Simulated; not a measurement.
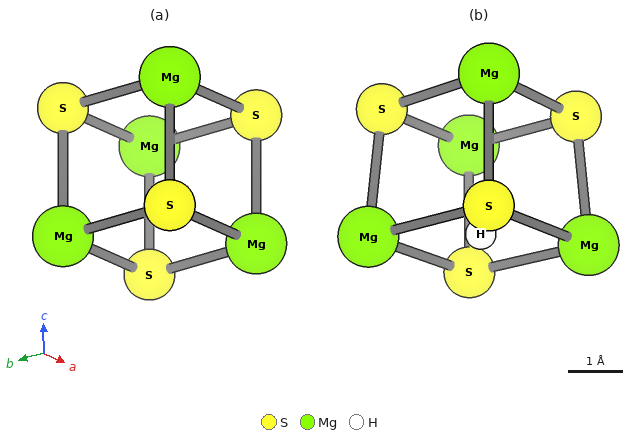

Left: perfect MgS. Right: the same region with one point defect, after relaxing the atoms in a supercell of 64 sites. Style: ball-and-stick. Shown: the atoms within 3.3 Å of one point, from a free direction.

Theory: DFT, PBEsol, PAW, plane waves. (plane-wave cutoff 420 eV; k-point mesh 1 × 1 × 1; mesh shifted by (0.25, 0.25, 0.25); no spin polarisation) Fermi-Dirac smearing of 0.01 eV. A uniform background neutralises the charged cell. The axes drawn are those of the host's conventional cell.

**What kind of defect was made?**

An extra hydrogen atom is put between the host's atoms (an interstitial).

The charge state of the cell is +1.

**How does the lattice respond?**

The H atom starts at a place that has, in the undisturbed host, about 4 Mg at 2.24 to 2.25 Å, 4 S at 2.24 to 2.25 Å around it and ends with 1 S at 1.44 Å. Of the host's atoms, a magnesium atom moves furthest from its site, by 0.26 Å. The H atom itself moves about 1.35 Å from where it was put, the exact value depending on how a shift of the host is counted.

Limits of the set-up: the cell is charged, on a uniform background, and energies carry no finite-size correction.

The run behind this (65 atoms in its input, 3 SCF iterations) took 7.4 s on one NVIDIA GB200 GPU, with 8 threads of Arm Neoverse V2. The command was `dft run in.yaml --threads 8 --pin off --max-ram 118750MiB --runs-dir r --events-out ev --progress --plain --backend cuda --devices 0, --max-vram 170GiB`. The machine was shared, and the program was a development build.
